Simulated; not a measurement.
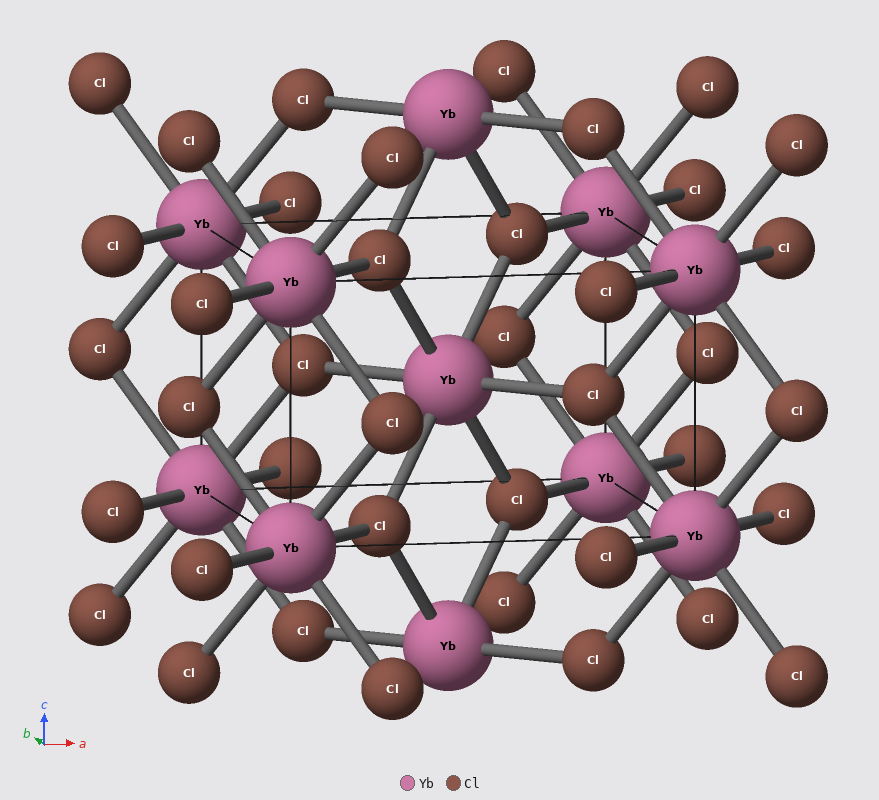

The figure gives a ball-and-stick picture of the atoms, viewed slightly off an axis. The lines enclose the conventional unit cell; boundary atoms appear with their images. Bonds that leave the box are completed with the atoms at their other ends.

YbCl$_{2}$, space group Pnnm (No. 58), a = 6.43 Å, b = 6.55 Å, c = 4.17 Å, α = 90.00°, β = 90.00°, γ = 90.00°.

Setup: DFT r2SCAN, scalar-relativistic, plane waves, PAW; a cutoff energy of 500 eV, k-grid 4×4×8, Gaussian smearing of 0.02 eV, no spin polarisation (a spin-restricted run, not always the ground state).

> Does it come out as a metal, or with a gap?

A semiconductor at this level, with a gap of 1.02 eV on the k-mesh (the true edges may lie between mesh points, so the gap can be somewhat smaller).

It goes back to a structure type filled with these elements by a generator (whether the compound takes this form wasn't checked). Earlier steps of the study may have refined or changed the cell and positions. The program was used for an electronic-structure calculation on it.

The run behind this (6 atoms in its input, 3 SCF iterations) took 14 s of wall time on 4 threads of Arm Neoverse V1, with a peak memory of 0.99 GiB. Launch command: `dft run input.yaml --threads 4 --pin off --max-ram 8192MiB --backend cpu --events-out ev --progress --plain --runs-dir out`. The host was shared with other jobs. The program was a development build.
